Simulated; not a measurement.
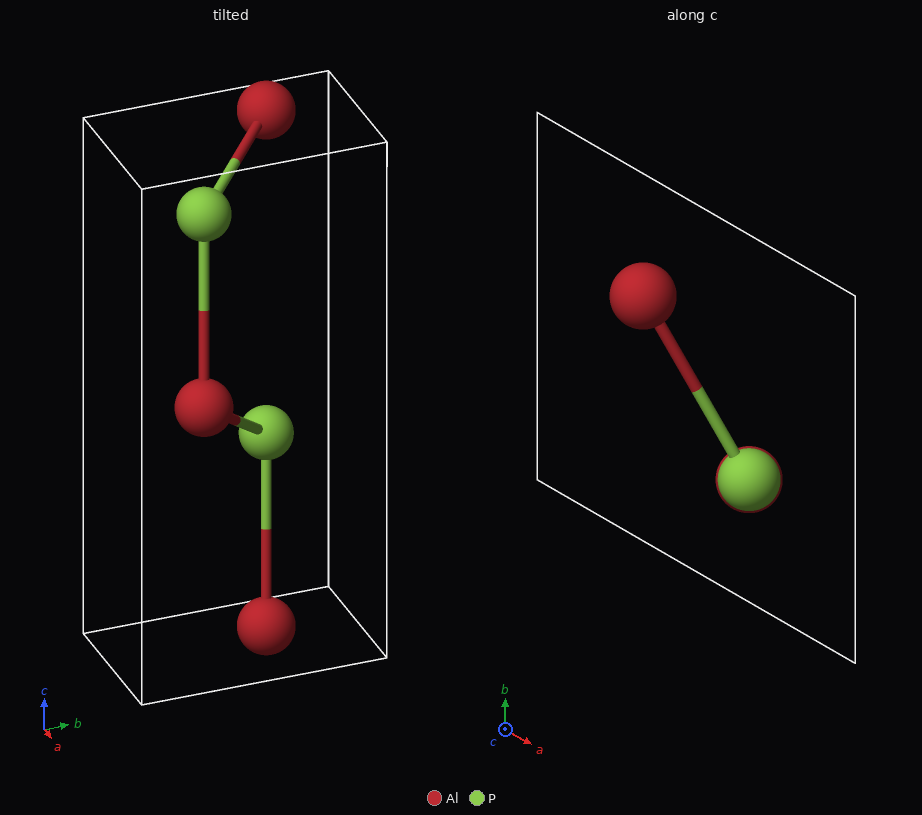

The figure gives a ball-and-stick picture of the atoms, viewed slightly off an axis and along the c axis. One conventional unit cell is framed, with atoms on its boundary repeated.

AlP, wurtzite, space group P6_3mc (No. 186), a = 3.867 Å, b = 3.867 Å, c = 6.352 Å, α = 90.00°, β = 90.00°, γ = 120.00°. The model was built from a structure type filled with these elements by a generator (whether the compound takes this form wasn't checked). Earlier steps of the study, as a rule a relaxation of our own, may have changed the cell and positions, so they can lie some per cent off the listed ones. It was the input of a calculation with the program.

This one geometry was computed with an electronic-structure code (DFT, plane waves, PAW) at six levels of theory: PBE, LC-wPBE, LDA, r2SCAN, dielectric-dependent PBE0 (fraction 1/eps_inf of PBE) and r2SCAN0. It was relaxed beforehand with r2SCAN.

> Which level gives the highest pressure at this volume, and what does that say about its equilibrium volume?

Highest: PBE (1.3 GPa), which points to the largest equilibrium volume. Lowest, with the smallest volume: LC-wPBE (-2.5 GPa) and LDA (-2.1 GPa). Levels within 0.5 GPa of each other can't be told apart.

> How does the band gap change with the level of theory?

LDA: a gap of 1.81 eV, indirect; PBE: a gap of 1.95 eV, indirect; r2SCAN: a gap of 2.30 eV, indirect; dielectric-dependent PBE0 (fraction 1/eps_inf of PBE): a gap of 2.63 eV, indirect; r2SCAN0: a gap of 3.55 eV, indirect; LC-wPBE: a gap of 7.15 eV, indirect.

> Collect the results in a table.

| level | cutoff (eV) | k-mesh of the run's cell | gap (eV) | pressure (GPa) |
| --- | --- | --- | --- | --- |
| PBE | 420 | 12×12×4 | 1.95 | 1.3 |
| LC-wPBE | 420 | 6×6×4 | 7.15 | -2.5 |
| LDA | 420 | 12×12×4 | 1.81 | -2.1 |
| r2SCAN | 500 | 12×12×4 | 2.30 | 0.0 |
| dielectric-dependent PBE0 (fraction 1/eps_inf of PBE) | 420 | 6×6×4 | 2.63 | 0.5 |
| r2SCAN0 | 500 | 6×6×4 | 3.55 | -0.9 |

Gaps are taken on the k-mesh, the band path or extra points of each run.

Cost: 6 timed runs behind this (inputs of 4 atoms) needed 5.5 s to 1.8 min of wall time each (median 28 s), on 2 threads of Arm Neoverse V1. For example: LDA single point, 5.5 s; PBE band structure, 7 s; r2SCAN single point, 12 s; LC-wPBE single point, 44 s; r2SCAN0 single point, 1.8 min. Launch command: `dft run input.yaml --threads 2 --pin off --max-ram 2211MiB --backend cpu --events-out ev --progress --plain --runs-dir out`. This isn't a like-for-like benchmark. The hosts were shared, so the times are rough. The program was a development build.
